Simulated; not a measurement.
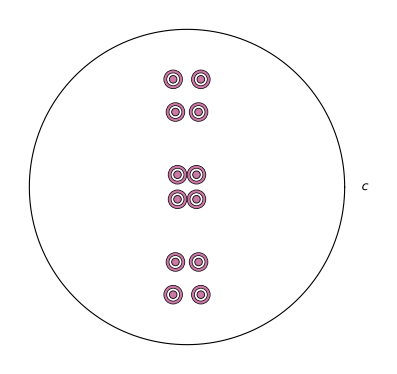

Stereographic projection: filled dots lie in the upper hemisphere, open rings in the lower. The a axis points at the viewer. The poles are all faces of one general form. Computed from the symmetry operations of a computed or model structure of composition ScPd3, which need not be its known form.

### Which point group is this?

6/mmm (D6h), order 24, hexagonal system: one sixfold axis, six twofold axes, seven mirror planes, an inversion centre.

### Which physical properties does it allow?

It is centrosymmetric, so neither piezoelectric nor pyroelectric; it is not chiral.

Cost: the PBE cell relaxation behind this needed 7 min of wall time on one thread of Arm Neoverse N1. Shared host; development build.
